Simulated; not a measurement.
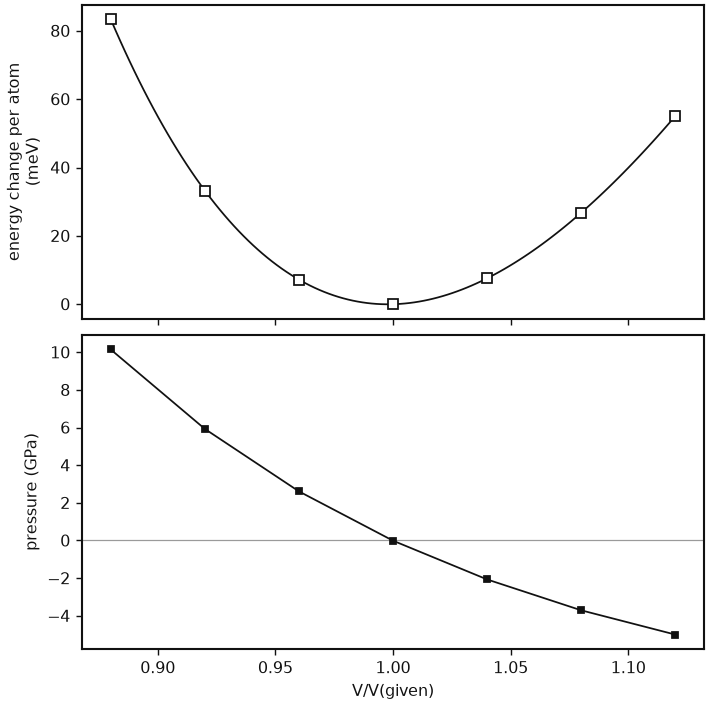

Plotted: energy change per atom and pressure against V/V(given) for Sn, space group P6_3/mmc (No. 194).

Structure:
```cif
data_structure
_symmetry_space_group_name_H-M 'P 1'
_symmetry_Int_Tables_number 1
_cell_length_a 3.2864
_cell_length_b 3.2864
_cell_length_c 5.4683
_cell_angle_alpha 90.000
_cell_angle_beta 90.000
_cell_angle_gamma 120.000
_cell_volume 51.15
loop_
_atom_site_label
_atom_site_type_symbol
_atom_site_fract_x
_atom_site_fract_y
_atom_site_fract_z
_atom_site_occupancy
Sn1 Sn 0.33333 0.66667 0.25000 1
Sn2 Sn 0.66667 0.33333 0.75000 1
```

Calculation: plane-wave DFT, scalar-relativistic PAW made under PBE with cores redone for the functional, no dispersion; the given relaxed cell is scaled uniformly, energy at zero smearing counts from the unscaled cell, pressure at the given Fermi-Dirac smearing is positive in compression. Level: LDA, no spin polarisation.

wave cutoff 420 eV; smearing width 0.1 eV; k mesh 12×12×7.

V(given) is 25.57 Å³/atom.

Q: Give the fitted equation-of-state parameters.

A: A third-order Birch–Murnaghan fit gives V0 = 25.52 Å³/atom, B0 = 58.3 GPa and B′ = 5.0.

Q: Read off the course of the pressure.

A: It falls from 10.15 GPa at V/V(given) 0.88 to −5.00 GPa at 1.12, and changes sign near 1.00.

Run times: 7 timed runs behind this (inputs of 2 atoms) took 1.6 to 3.1 s of wall time each (median 1.9 s), on 2 threads of Intel Xeon Platinum 8488C (Sapphire Rapids). The hosts were shared, and the program was a development build.
